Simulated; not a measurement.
# LaN: density-of-states calculation (part 1 of 2)

- system: LaN (8 atoms in the cell)
- method: DFT with HSE06, PAW plane waves, no spin polarisation (unnamed code)

The structure is a generated one, with these elements put on the sites of a known structure type; it need not be a known phase. Figures and captions count atoms from 1; the log counts them from 0 in places.

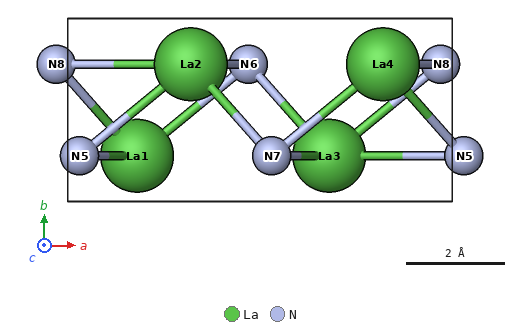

**Figure 1.** The input geometry (ball-and-stick view of the cell of the calculation, along the c axis; atoms are numbered from 1 in the order of the input).

### Key numbers

- outcome: converged
- space group (tolerance 0.01 Å): Pnma (62)
- electrons treated: 64
- free energy: −26549.6602 eV
- Fermi energy: 11.644 eV
- pressure: −15.10 GPa
- electronic character: metal
- largest force (length of the vector): 2.686 eV/Å
- hardware: 2 threads of Arm Neoverse V1, 24 GiB of memory available, shared host
- wall time: 91 s (CPU time 2.9 min)
- peak memory: 1.5 GiB

The program warns: the exchange loop's threshold is looser than advised for the stress; the SCF threshold is looser than advised for the printed stress. The k-point mesh may be coarse for a cell of this size, so the results may not be converged.

### Input file
```yaml
crystal:
  lattice:
    - [7.854275, 0.0, 0.0]
    - [0.0, 3.739685, 0.0]
    - [0.0, 0.0, 5.642331]
  atoms:
    - { symbol: La, position: [0.1801, 0.25, 0.1136] }
    - { symbol: La, position: [0.3199, 0.75, 0.6136] }
    - { symbol: La, position: [0.6801, 0.25, 0.3864] }
    - { symbol: La, position: [0.8199, 0.75, 0.8864] }
    - { symbol: "N", position: [0.0303, 0.25, 0.6087] }
    - { symbol: "N", position: [0.4697, 0.75, 0.1087] }
    - { symbol: "N", position: [0.5303, 0.25, 0.8913] }
    - { symbol: "N", position: [0.9697, 0.75, 0.3913] }
  symmetry: { tolerance: 0.0003 }
kpoints:
  mp_grid: { grid: [2, 3, 2], shift: [0, 0, 0] }
magnetization:
  spin_polarized: false
scf:
  occupations: { method: gaussian, width: 0.0531 }
hamiltonian:
  pseudopotentials: { kind: paw }
  xc: hse06
basis:
  ecutwfc: 420
  fft_grid_basis: typed
output:
  forces: true
  stress: true
  eigenvalues: true
  bader: true
  populations: true
  elf: true
  write_potential: true
  volumetric_format: npy
  dos:
    e_range: [-12, 8]
    de: 0.05
    projected: { site_lists: { La: [La], "N": ["N"] } }
    method: { smearing: { sigma: 0.1, scheme: gaussian } }
```

Launched with:
```bash
dft run input.yaml --threads 2 --pin off --max-ram 5120MiB --backend cpu --events-out ev --progress --plain --runs-dir out
```

### What the program printed
```
Warning: output.stress: scf.convergence.dr2_threshold = 1e-7 eV (the SCF's general default) is looser than the 8e-10 eV advised for a printed stress (1e-10 eV for each atom of the cell: 8). What an SCF threshold leaves in a stress goes as its square root, and in the free energy as the threshold itself, and one threshold admits the most on a small cell: of the crystals measured, under no hybrid functional and no lock of the moments, on runs that ended without the residual-converged pass, on stresses that held no estimate of that error, the worst erred by over 100 MPa in a component at 1e-7 eV an atom and by under 5 at 1e-10. Set scf.convergence.dr2_threshold to 8e-10 eV or tighter. The threshold is an SCF's pass mark: one that does not reach it within its budget of iterations ends unconverged, or closes short of it on a stop that the run arms, and scf.convergence.dr2_threshold's page says what that costs each kind of run
Warning: output.stress: scf.exx.energy_threshold = 1e-6 eV is looser than the 8e-8 eV advised for a stress under a hybrid functional (1e-8 eV for each atom of the cell: 8). Every SCF of the exchange loop can meet its threshold on dr2 while the loop round them stops early: no threshold on dr2 bounds what that leaves in the stress. Set scf.exx.energy_threshold to 8e-8 eV or tighter. The threshold is the loop's pass mark: a loop that does not reach it within its budget of cycles ends unconverged, and scf.exx.energy_threshold's page has the law
La: projections on atomic orbitals take those of the free atom [Kr 4d10] 4f0 5s2 5p6 5d1 6s2, of charge +0.00 (hamiltonian.pseudopotentials.projection_atoms); the dataset's partial waves leave at most 1.9e-5 of an orbital's norm unspanned inside its sphere
exact exchange: scf.exx.singularity resolves to wigner_seitz, which cuts the screened interaction at the faces of the exchange supercell's Wigner-Seitz cell, so that each pair interacts once, at the shortest of its separations (the periodic images that this leaves out come, for a point-like exchange hole, to about 0.001 eV on a filled level). The cut falls within the interaction's reach, and what an exchange supercell this small leaves in the energy, the band gaps and, where it is computed, the pressure is not bounded here. The exchange supercell (the smallest cell that an SCF of this deck is solved on times the 2×3×2 mesh of the exchange sum) has its nearest image at L = 11.22 Å, 2.33 times the interaction's range 1/ω = 4.81 Å. A denser mesh of the exchange sum (kpoints.mp_grid; where a k-mesh is refused, the cell repeated along its short axes), shrinks what is left. The k-mesh (kpoints.mp_grid) can leave an error of its own, as it does under a semilocal functional: two runs of this structure under PBE, one on that k-mesh and one on a denser one or on the cell repeated (per cell), show about how large it is in the energy; in a metal the hybrid's can be larger than they show. Converge the k-mesh under the hybrid itself. See scf.exx.q_mesh
Engine: dft, aarch64-unknown-linux-gnu
Pseudopotentials: kind: paw
Pseudopotential: La, paw, valence charge 11, recommended cutoff 420 eV (normal), La.paw
Pseudopotential: N, paw, valence charge 5, recommended cutoff 420 eV (normal), N.paw
Functional definition: HSE06
  parameter a = 0.25
  parameter omega = 0.11/bohr
  exchange = pbe_x - a*pbe_x_sr(omega) + a*exact_x_sr(omega)
  correlation = pbe_c
Crystal: 8 atoms, lattice volume = 165.729 Å³
Basis set: ecut = 420 eV, 3241 PW (Γ), exchange–correlation on 108×50×80 points (8 copies of the dense FFT grid, shifted against one another)
Bands: 40, of which v1, the nominal top of the filled ones, is band 32 counted from 1 (31 counted from 0)
Symmetry: 8 space group operations
Space group: Pnma (ITA 62), of the structure as read, at distance tolerance 1.6e-3 Å
k-points: 8 of 12
Non-local potential: La, projectors of the file, l = 0: 3, l = 1: 2, l = 2: 2, l = 3: 3
Non-local potential: N, projectors of the file, l = 0: 2, l = 1: 2, l = 2: 1
PAW form: soft (Blöchl's): semilocal exchange-correlation on the pseudo side does not see the compensation charge
PAW frozen core: La, regenerated for the run's functional, and the local potential with it (the file was generated under x = pbe(κ = 0.804, μ = 0.2195149727645171), c = pbe(β = 0.06672455060314922))
PAW frozen core: N, regenerated for the run's functional, and the local potential with it (the file was generated under x = pbe(κ = 0.804, μ = 0.2195149727645171), c = pbe(β = 0.06672455060314922))
PAW one-centre angular grid: La, 590 points (default); XC on 64 Gauss nodes
PAW one-centre angular grid: N, 110 points (default); XC on 64 Gauss nodes
Initial density: superposition of atomic densities (neutral atoms: chi_scale 0, normalization atom), corrected by the library's trained network
Initial wavefunctions: pseudopotential atomic-orbital guess
Functional: x = pbe(κ = 0.804, μ = 0.2195149727645171), c = pbe(β = 0.06672455060314922), warm-up for x = pbe(κ = 0.804, μ = 0.2195149727645171) + 0.25 (exact − pbe) at short range (hse, ω = 0.20786987370883472 Å⁻¹), c = pbe(β = 0.06672455060314922); HSE06 as pw.x's `hse` composes it (authors' and Libxc's form: `xc: wpbeh`)
SCF iter   1: F=—  HF=-26534.374672 eV  |F-HF|=—  |Δ(HF+E_count)|=         —  Δρ=7.19e-3  dr2=1.22e-1  ethr=1.77e-3  ⟨swp⟩=5.1  Hψ=1772  notcnv=0
preconditioner: auto → Kerker (q_TF=auto, 2.328 Å⁻¹)  [metal: Δε(μ)=0.027 eV  Ē_g=10.781 eV  σ=0.053 eV  W_gap=0.29  n_scr=38 (ndim 8)  ℏωp=21.6 eV  f_vac=0.000  D(μ)=14.76/eV (n_scr^D=180)]
iter 2 solved again at ethr=1.70e-5 eV; its pass at ethr=1.91e-4 eV (dr2=1.09e-2 eV) is discarded
SCF iter   2: F=—  HF=-26534.378239 eV  |F-HF|=—  |Δ(HF+E_count)|=   3.57e-3  Δρ=2.63e-3  dr2=8.48e-3  ethr=1.70e-5  ⟨swp⟩=7.0  Hψ=1854  notcnv=0  defer=6
eigensolver tolerance schedule: the retry pair's looser diagonalisation over-reported the residual by 0.28 of it (diagonalisation noise at 0.32 of the residual, at the tolerance the schedule requests for it); recorded, not acted on — ethr = c·dr2/N_el stays at c = 1.0e-1
SCF iter   3: F=—  HF=-26534.378855 eV  |F-HF|=—  |Δ(HF+E_count)|=   6.16e-4  Δρ=1.24e-3  dr2=2.54e-3  ethr=1.32e-5  ⟨swp⟩=4.4  Hψ=707  notcnv=0  defer=26
SCF iter   4: F=—  HF=-26534.379341 eV  |F-HF|=—  |Δ(HF+E_count)|=   4.86e-4  Δρ=2.96e-4  dr2=1.66e-4  ethr=3.97e-6  ⟨swp⟩=7.0  Hψ=915  notcnv=0
SCF iter   5: F=—  HF=-26534.379399 eV  |F-HF|=—  |Δ(HF+E_count)|=   5.77e-5  Δρ=8.92e-5  dr2=1.86e-5  ethr=2.59e-7  ⟨swp⟩=5.5  Hψ=1133  notcnv=0
SCF iter   6: F=—  HF=-26534.379399 eV  |F-HF|=—  |Δ(HF+E_count)|=   4.20e-7  Δρ=3.01e-5  dr2=2.35e-6  ethr=2.91e-8  ⟨swp⟩=4.0  Hψ=640  notcnv=0
SCF iter   7: F=—  HF=-26534.379400 eV  |F-HF|=—  |Δ(HF+E_count)|=   6.20e-7  Δρ=9.33e-6  dr2=2.17e-7  ethr=3.68e-9  ⟨swp⟩=5.5  Hψ=930  notcnv=0
SCF iter   8: F=—  HF=-26534.379400 eV  |F-HF|=—  |Δ(HF+E_count)|=   3.60e-8  Δρ=3.89e-6  dr2=3.87e-8  ethr=3.39e-10  ⟨swp⟩=4.2  Hψ=800  notcnv=0
SCF iter   9: F=—  HF=-26534.379400 eV  |F-HF|=—  |Δ(HF+E_count)|=   3.35e-9  Δρ=1.06e-6  dr2=3.02e-9  ethr=6.05e-11  ⟨swp⟩=5.5  Hψ=823  notcnv=0
SCF iter  10: F=-26534.379400 eV  HF=-26534.379400 eV  |F-HF|=8.51e-10  |Δ(HF+E_count)|=  6.77e-10  Δρ=5.47e-7  dr2=9.58e-10  ethr=4.72e-12  ⟨swp⟩=5.1  Hψ=943  notcnv=0
SCF 1 converged in 10 iterations: F = -26534.379400 eV  dr2 = 9.58e-10
  greatest PAW one-centre occupation: 0.971 electrons in one spin orbital (limit 2), on the La atom at site 3 (counted from 0), in its partial waves of l = 0
Initial density: handed on by an earlier stage of this run
Initial wavefunctions: those handed on with the density
Functional: x = pbe(κ = 0.804, μ = 0.2195149727645171) + 0.25 (exact − pbe) at short range (hse, ω = 0.20786987370883472 Å⁻¹), c = pbe(β = 0.06672455060314922); HSE06 as pw.x's `hse` composes it (authors' and Libxc's form: `xc: wpbeh`)
Exchange kernel: α = 0.2500, screened, ω = 0.2079 Å⁻¹, Wigner–Seitz truncation, v(0) = 980.9771 eV·Å³, q-mesh 2×3×2, nearest image of the exchange supercell L = 11.22 Å, pair-density grid 40×20×30, without the augmentation charges, whose exchange is taken in its separable form by FFT convolution over the k-point mesh (sized by the pseudopotential files, 54×25×40 at the most), smooth part of the exact exchange by density-matrix convolution
Frozen-core exchange: fock
iter 1 solved again at ethr=8.33e-4 eV; its pass at ethr=1.00e-1 eV (dr2=5.33e-1 eV) is discarded
SCF iter   1: F=—  HF=-26549.763223 eV  |F-HF|=—  |Δ(HF+E_count)|=         —  Δρ=1.37e-2  dr2=1.01e0  ethr=8.33e-4  ⟨swp⟩=7.9  Hψ=1832  notcnv=0
eigensolver tolerance schedule calibrated: the retry pair's looser diagonalisation under-reported the residual by θ = 0.42 (0.20/decade); ethr = c·dr2/N_el runs at the constant in force after the calibration composes with the one it found (an armed cap, an earlier calibration), c = 2.5e-2
preconditioner: auto → none  [insulator: Δε(μ)=0.132 eV  Ē_g=12.779 eV  σ=0.053 eV  W_gap=0.75  n_scr=38 (ndim 8)  ℏωp=21.6 eV  f_vac=0.000  D(μ)=6.90/eV (n_scr^D=60)]
SCF iter   2: F=—  HF=-26550.319459 eV  |F-HF|=—  |Δ(HF+E_count)|=   5.56e-1  Δρ=4.26e-2  dr2=6.11e0  ethr=3.55e-4  ⟨swp⟩=6.6  Hψ=1342  notcnv=0  defer=1  recentre
preconditioner: auto → Kerker (q_TF=auto, 2.328 Å⁻¹)  [metal: Δε(μ)=0.037 eV  Ē_g=12.599 eV  σ=0.053 eV  W_gap=0.38  n_scr=38 (ndim 8)  ℏωp=21.6 eV  f_vac=0.000  D(μ)=7.33/eV (n_scr^D=64)]
SCF iter   3: F=—  HF=-26549.610278 eV  |F-HF|=—  |Δ(HF+E_count)|=   7.09e-1  Δρ=5.81e-3  dr2=1.51e-1  ethr=3.55e-4  ⟨swp⟩=6.5  Hψ=1240  notcnv=0
SCF iter   4: F=—  HF=-26549.571871 eV  |F-HF|=—  |Δ(HF+E_count)|=   3.84e-2  Δρ=1.12e-3  dr2=5.29e-2  ethr=3.55e-5  ⟨swp⟩=6.2  Hψ=1194  notcnv=0  defer=1
SCF iter   5: F=—  HF=-26549.571982 eV  |F-HF|=—  |Δ(HF+E_count)|=   1.11e-4  Δρ=5.42e-4  dr2=8.43e-4  ethr=7.89e-7  ⟨swp⟩=5.2  Hψ=969  notcnv=0
SCF iter   6: F=—  HF=-26549.571848 eV  |F-HF|=—  |Δ(HF+E_count)|=   1.35e-4  Δρ=1.38e-4  dr2=4.78e-5  ethr=3.28e-7  ⟨swp⟩=3.8  Hψ=742  notcnv=0
SCF iter   7: F=—  HF=-26549.571839 eV  |F-HF|=—  |Δ(HF+E_count)|=   8.10e-6  Δρ=5.69e-5  dr2=8.08e-6  ethr=1.86e-8  ⟨swp⟩=5.0  Hψ=1218  notcnv=0
SCF iter   8: F=—  HF=-26549.571838 eV  |F-HF|=—  |Δ(HF+E_count)|=   1.63e-6  Δρ=1.82e-5  dr2=9.74e-7  ethr=3.14e-9  ⟨swp⟩=3.8  Hψ=765  notcnv=0  defer=1
SCF iter   9: F=-26549.571838 eV  HF=-26549.571838 eV  |F-HF|=1.70e-7  |Δ(HF+E_count)|=   7.73e-8  Δρ=2.56e-6  dr2=1.36e-8  ethr=3.79e-10  ⟨swp⟩=5.0  Hψ=1102  notcnv=0
SCF 2 converged in 9 iterations: F = -26549.571838 eV  dr2 = 1.36e-8
  Residual-converged pass: ⟨swp⟩=3.5  Hψ=849  notcnv=0  max |occ|·‖R‖ = 5.7e-6 eV (tolerance 6.7e-6 eV)  dr2=1.40e-8  dr2_onsite=4.94e-10  max |Δocc| = 1.4e-9
  greatest PAW one-centre occupation: 0.975 electrons in one spin orbital (limit 2), on the La atom at site 3 (counted from 0), in its partial waves of l = 0
hybrid outer 1: dexx = +7.057e-2 eV, tail = 2.41e-2 eV
Exchange kernel: α = 0.2500, screened, ω = 0.2079 Å⁻¹, Wigner–Seitz truncation, v(0) = 980.9771 eV·Å³, q-mesh 2×3×2, nearest image of the exchange supercell L = 11.22 Å, pair-density grid 40×20×30, without the augmentation charges, whose exchange is taken in its separable form by FFT convolution over the k-point mesh (sized by the pseudopotential files, 54×25×40 at the most), smooth part of the exact exchange by density-matrix convolution
Frozen-core exchange: fock
```
